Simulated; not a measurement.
B$_{4}$C

```xyz
40
Lattice="6.8910 0.0000 0.0000 0.0000 6.8910 0.0000 0.0000 0.0000 6.8910" Properties=species:S:1:pos:R:3 pbc="T T T"
B     0.8614    0.8614    0.8614
B     4.3069    4.3069    0.8614
B     4.3069    0.8614    4.3069
B     0.8614    4.3069    4.3069
B     2.5841    2.5841    0.8614
B     6.0296    6.0296    0.8614
B     6.0296    2.5841    4.3069
B     2.5841    6.0296    4.3069
B     2.5841    0.8614    2.5841
B     6.0296    4.3069    2.5841
B     6.0296    0.8614    6.0296
B     2.5841    4.3069    6.0296
B     0.8614    2.5841    2.5841
B     4.3069    6.0296    2.5841
B     4.3069    2.5841    6.0296
B     0.8614    6.0296    6.0296
B     4.3069    0.8614    0.8614
B     0.8614    4.3069    0.8614
B     0.8614    0.8614    4.3069
B     4.3069    4.3069    4.3069
B     6.0296    2.5841    0.8614
B     2.5841    6.0296    0.8614
B     2.5841    2.5841    4.3069
B     6.0296    6.0296    4.3069
B     6.0296    0.8614    2.5841
B     2.5841    4.3069    2.5841
B     2.5841    0.8614    6.0296
B     6.0296    4.3069    6.0296
B     4.3069    2.5841    2.5841
B     0.8614    6.0296    2.5841
B     0.8614    2.5841    6.0296
B     4.3069    6.0296    6.0296
C     0.0000    0.0000    0.0000
C     3.4455    3.4455    0.0000
C     3.4455    0.0000    3.4455
C     0.0000    3.4455    3.4455
C     1.7227    1.7227    1.7227
C     5.1682    5.1682    1.7227
C     5.1682    1.7227    5.1682
C     1.7227    5.1682    5.1682
```

Space group Fd-3m; a structure generated by program, which may or may not match a known phase.

Method: DFT PBE, scalar-relativistic, plane waves, PAW.

Core electrons are frozen (PAW), and the valence fields are smoothed inside the atomic spheres.

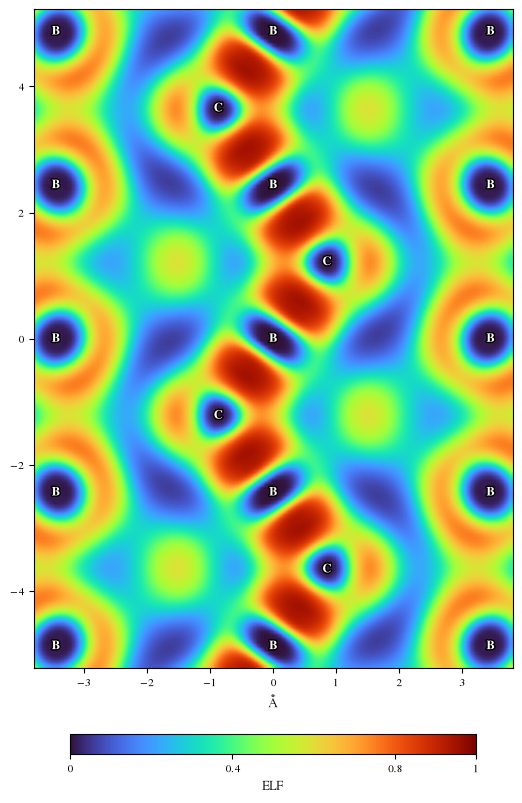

Figure 1. Electron localisation function on the (011) plane of the conventional cell.

Question: Describe what can be read from this map.

Answer: Atoms in the plane: B and C. B–C (1.49 Å): the ELF peaks at about 0.95 between the atoms.

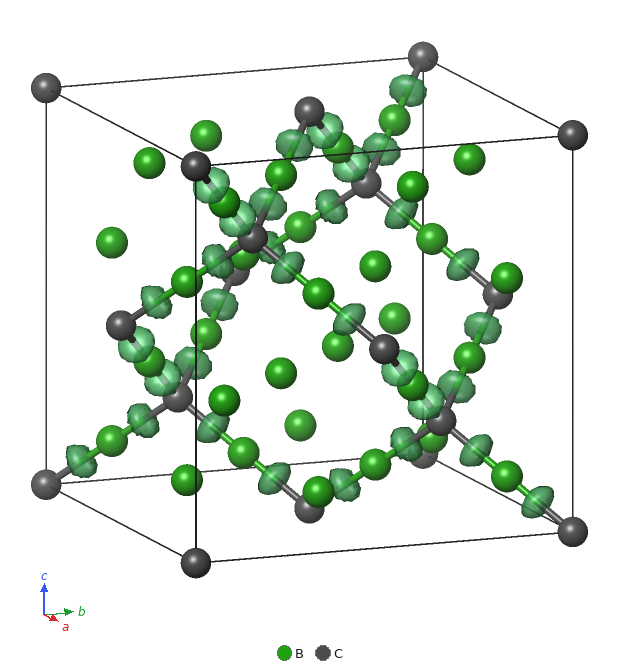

Figure 2. Isosurface of the electron localisation function at 0.9 (green), seen slightly off an axis. Only the valence region is drawn (cores and ρ < 0.01 e/Å³ removed). Sticks mark near contacts.

Question: Describe the localisation domains.

Answer: The surface consists of 32 regions between bonded B–C atoms, counted in one cell of 40 atoms. Regions shared between cells count once.

Question: Metal or insulator at this level of theory?

Answer: It has no gap at the Fermi level in this calculation.

The PBE cell relaxation behind this (10 atoms in its input) took 9.4 s of wall time on one thread of AMD EPYC 9R45 (Zen 5), with a peak memory of 0.44 GiB. The command was `dft run input.yaml --threads 1 --pin off --max-ram 2560MiB --backend cpu --events-out ev --progress --plain --runs-dir out`. The host was shared with other jobs. The program was a development build.
